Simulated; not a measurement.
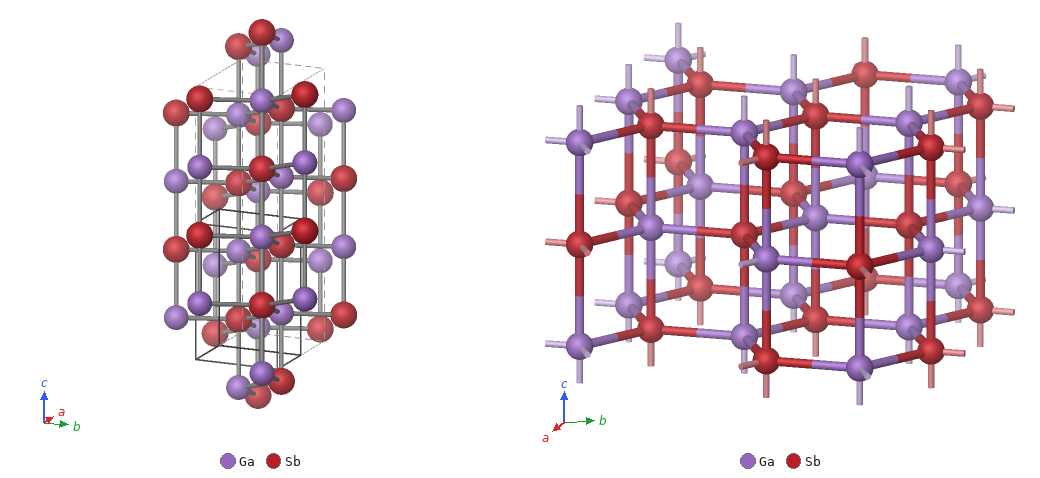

Left: the structure. Right: its underlying net. Nodes are coloured by element. Edges to nodes outside the piece are drawn as stubs.

GaSb (space group P6_3/mmc, No. 194): the end point of a relaxation with DFT, PBE, plane waves, PAW; the starting structure was generated, so it need not be a known form of this composition.

Bonds are taken as Ga–Sb below 3.3 Å. The graph is simplified in the usual way: terminal and isolated atoms are pruned, two-connected atoms become edges.

The result is a uninodal 5-connected, three-periodic net: Ga and Sb are 5-connected nodes. It is the bnn net, known from eclipsed honeycomb layers linked along c. It is a single net, without interpenetration.

```
     node  links  point symbol  coordination sequence
Ga and Sb      5         4⁶·6⁴          5 14 29 50 77
```

The PBE relaxation behind this (4 atoms in its input) needed 44 s (wall time) on 2 threads (processor not recorded). Launch command: `dft run input.yaml --threads 2 --pin off --max-ram 2211MiB --backend cpu --events-out ev --progress --plain --runs-dir out`. The program was a development build.
